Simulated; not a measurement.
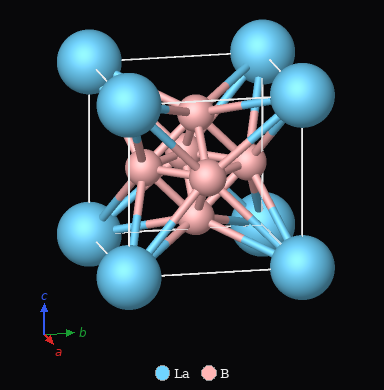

View slightly off an axis, drawn as a ball-and-stick model. Thin lines show the conventional unit cell, with boundary atoms drawn in all their periodic places. Cell: a = 4.15 Å, b = 4.15 Å, c = 4.15 Å, α = 90.00°, β = 90.00°, γ = 90.00°.

The cell started as a structure type known for this compound. Earlier steps of the study may have refined or changed the cell and positions. The program was used for an electronic-structure calculation on it.

Characterise what is shown.

Answer. Chemical formula LaB$_{6}$. Space group Pm-3m (No. 221), lattice primitive cubic. Its structure type: CaB₆ type. Cell content 1 La, 6 B; Z = 1. The neighbours of La are 24 B at about 3.1 Å. The B atoms are each bonded to five B and four La (about 1.7 to 1.8 Å to B, 3.1 Å to La). The bonds build a three-dimensional framework.

Calculation details: DFT r2SCAN, scalar-relativistic, plane waves, PAW; an energy cutoff of 500 eV, k-point mesh 8×8×8, Gaussian smearing of 0.05 eV, no spin polarisation.

What is the electronic character?

Answer. No gap: in this calculation bands cross the Fermi level.

How are the electrons shared out in a Bader analysis?

Answer. La +1.76 e; B -0.29 e.

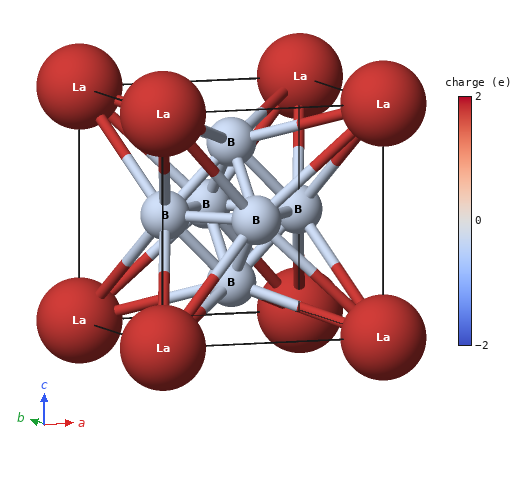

The atoms coloured by those charges. The run's cell of 7 atoms is drawn.

Has the structure come to rest?

Answer. Yes. All forces vanish to within 0.01 eV/Å. The pressure is 0.0 GPa, close to zero.

The r2SCAN single point behind this (7 atoms in its input) needed 16 s of wall time on 4 threads of Arm Neoverse V2, with a peak memory of 0.56 GiB. Launch command: `dft run input.yaml --threads 4 --pin off --max-ram 8192MiB --backend cpu --events-out ev --progress --plain --runs-dir out`. The host was shared, so the time is rough. The program was a development build.
